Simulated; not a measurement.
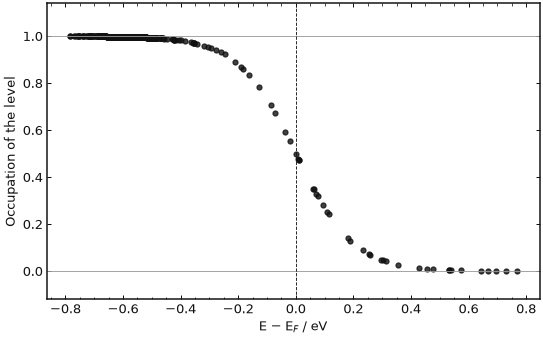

Occupations of the one-electron levels of the k mesh against their energy, from a run on YbSi, space group P4/mmm (No. 123), 2 atoms in the cell, with the program.

Name the smearing function and its width.

Fermi-Dirac smearing with a width of 0.1 eV. The occupations stay between 0 and 1 and have long exponential tails; the slope at the Fermi level is 1/(4 × width).

Timing: the run behind this (2 atoms in its input) took 8.9 s on one thread of Arm Neoverse V1. The host was shared with other jobs. The program was a development build.
